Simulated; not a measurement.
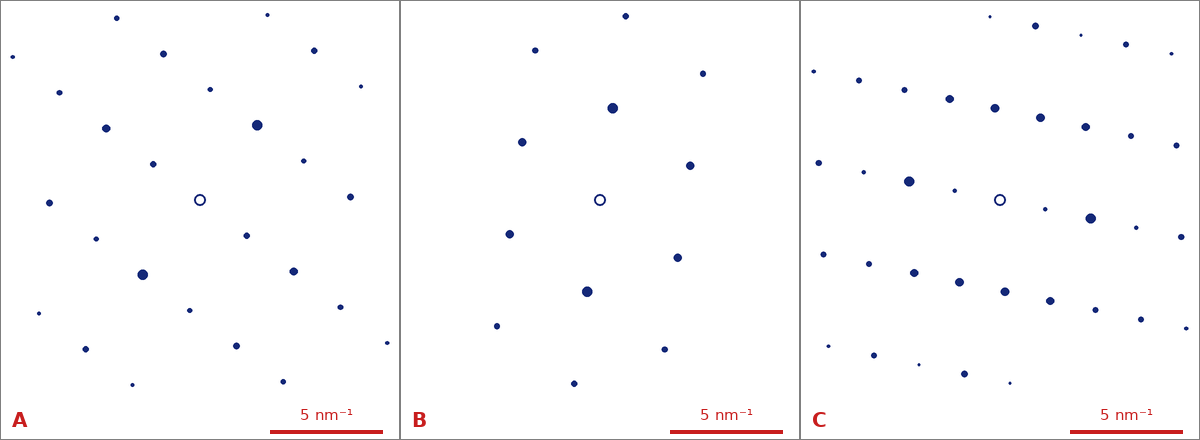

Kinematic electron diffraction patterns (120 kV, B = 0.5 Å², same scale, each along a low-index zone) of three structures of composition Si, each relaxed at zero pressure with DFT PBEsol, scalar-relativistic, plane waves, PAW.

The structures (standard cells):
1. Fmmm (No. 69), a = 3.357 Å, b = 3.755 Å, c = 9.602 Å, 8 atoms; generated start, possibly hypothetical
2. I4_1/amd (No. 141), a = 4.786 Å, c = 2.621 Å, 4 atoms; generated start, possibly hypothetical
3. Cmce (No. 64), a = 4.732 Å, b = 7.548 Å, c = 3.700 Å, 8 atoms; generated start, possibly hypothetical

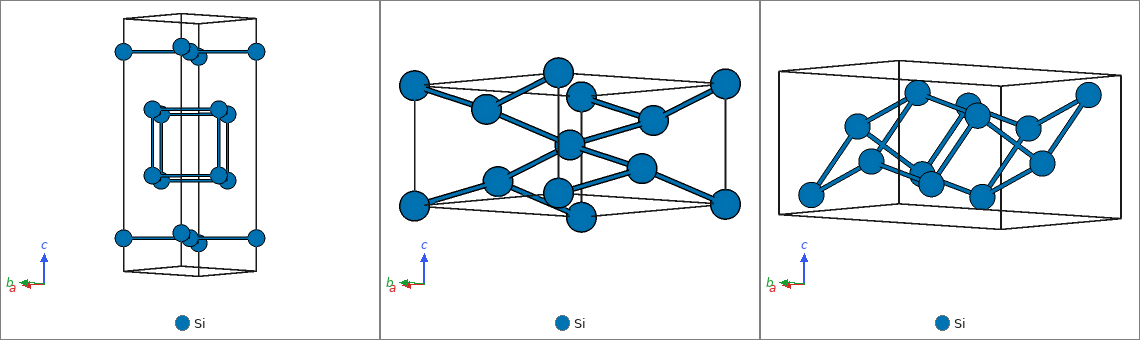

Drawings of the structures 1 to 3, from left to right (each may span several cells).

### Which pattern belongs to which structure, and along which zone?

A is structure 3 along [001]: rectangular net of 0 2 0 at d = 3.77 Å and 2 0 0 at d = 2.37 Å, 90.0° apart (some points of this net are extinct or too weak to see). B is structure 2 along [100] or an equivalent direction: centred rectangular net of 0 2 0 at d = 2.39 Å and 0 1 1 at d = 2.30 Å, 61.3° apart (some points of this net are extinct or too weak to see). C is structure 1 along [110] or an equivalent direction: centred rectangular net of 0 0 2 (weak) at d = 4.80 Å and 1 -1 1 at d = 2.42 Å, 75.4° apart.

### Rank the structures by their computed energy.

Structure 2 (I4_1/amd, 15.01 Å³ an atom) is the lowest of these; structure 3 (Cmce, 16.52 Å³ an atom) lies about 99 meV an atom higher; structure 1 (Fmmm, 15.13 Å³ an atom) lies about 190 meV an atom higher. These are static energies at 0 K; other structures, not shown, may lie lower still.

Time and hardware: 3 timed runs behind this (PBEsol cell relaxation; inputs of 2 to 4 atoms) took 52 s to 2.9 min of wall time each, on one thread (processor not recorded). The program was a development build.
